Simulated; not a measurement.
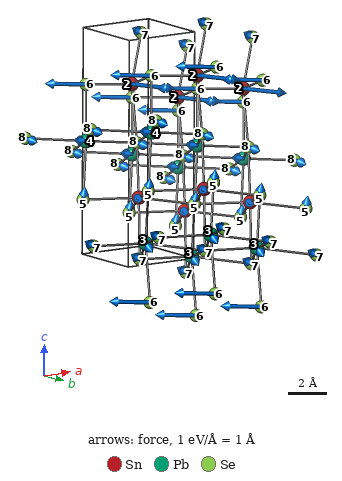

Starting geometry of a crystal of SnPbSe2 (a generated structure, set up in P1) (coarse preliminary run) with the computed forces as blue arrows. A ball-and-stick model of the cell of the calculation, repeated 2 × 2 × 1 with one cell outlined, seen from a free direction.

Theory: DFT PBE, scalar-relativistic, plane waves, PAW. Set-up: plane-wave cutoff 420 eV; k-point mesh 6 × 6 × 2; occupations gaussian; smearing width 0.2 eV; no spin polarisation; cell and atoms relaxed; force threshold 0.025 eV/Å; at most 60 steps.

Is this structure relaxed? If not, where do the atoms go?

Answer. It isn't relaxed: the largest force vector, on a Sn atom, is 2.47 eV/Å. The final displacements follow the starting forces only in part (cosine between the two patterns 0.82). The atom that moves furthest relative to the cell is a Sn atom (0.35 Å roughly along [1 2 0]). Largest moves by element: Sn 0.35 Å, Se 0.25 Å, Pb 0.23 Å. The drawn cell changes as follows: a 4.255 → 4.331 Å (+1.8 %), b 4.302 → 4.371 Å (+1.6 %), c 12.351 → 12.421 Å (+0.6 %), α 89.5° → 90.5°, β 90.3° → 90.0°, γ 90.2° → 90.0°; the volume changes by +4.0 %. Some distances before and after: Se–Sn 2.450 → 2.914 Å, Se–Sn 3.612 → 3.254 Å, Pb–Se 2.804 → 3.109 Å, Pb–Se 2.746 → 3.050 Å. Bond angles that change, for instance: Sn–Se–Pb 106.8° → 94.6°, Se–Sn–Se 106.9° → 95.7°, Sn–Se–Sn 106.9° → 95.7°. The space group stays P1 (No. 1). Over 4 accepted moves (5 points after the start) the energy falls by 0.863 eV per cell of the calculation. Largest force component: 2 eV/Å at the start, 0.0083 eV/Å at the end. The pressure goes from 4.76 to 0.00 GPa. At 1 point the geometry stayed and the basis and grid were re-selected for the new cell (energy shift of 1.1 meV per cell of the calculation at most each time). Cost: 6.4 min on 1 thread of Intel(R) Xeon(R) Platinum 8259CL CPU @ 2.50GHz (Skylake/Cascade Lake) (shared host), peak memory 0.83 GiB.
